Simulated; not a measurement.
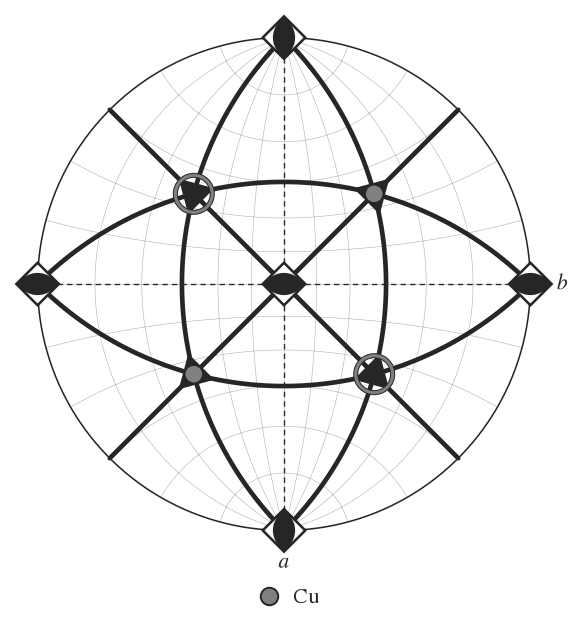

Directions from one copper atom at (3/4, 3/4, 3/4) to its bonded neighbours, in stereographic projection down c (filled: above the plane of the page or in it, open: below). Crystal: Cu, the geometry relaxed with the program, DFT, BLYP, plane waves (420 eV) with PAW, scalar-relativistic; the starting structure was generated, so it need not be a known form of this composition. Geometry calculated from the standardised cell; symmetry tolerance 0.002 Å.

Neighbours are counted up to 2.65 Å for Cu. The symmetry elements of the site are drawn in: heavy lines are mirror planes (a heavy rim: a mirror in the plane of the page); lens, triangle, square and hexagon are 2-, 3-, 4- and 6-fold axes, a lens in an open square is −4, a triangle in an open hexagon −6; thin dashed diameters join the ends of axes that lie in the page; a small open circle marks inversion.

```
CELL_PARAMETERS angstrom
5.47019 0.00000 0.00000
0.00000 5.47019 0.00000
0.00000 0.00000 5.47019
ATOMIC_POSITIONS crystal
Cu 0.75000 0.75000 0.75000
Cu 0.00000 0.50000 0.00000
Cu 0.75000 0.25000 0.25000
Cu 0.00000 0.00000 0.50000
Cu 0.25000 0.75000 0.25000
Cu 0.50000 0.50000 0.50000
Cu 0.25000 0.25000 0.75000
Cu 0.50000 0.00000 0.00000
```

**How many neighbours are there, and at what angles?**

4: 4 Cu at 2.37 Å. Angles between bonds: 109° (6×).

**What is the site's symmetry in the crystal?**

Point group -43m (Td), order 24: three −4 axes, four threefold axes, six mirror planes. In Fd-3m (No. 227, origin choice 1) this is Wyckoff position 8b.

The BLYP relaxation behind this (2 atoms in its input) took 5.1 s of wall time on 2 threads of AMD EPYC 9R45 (Zen 5). The host was shared, and the program was a development build.
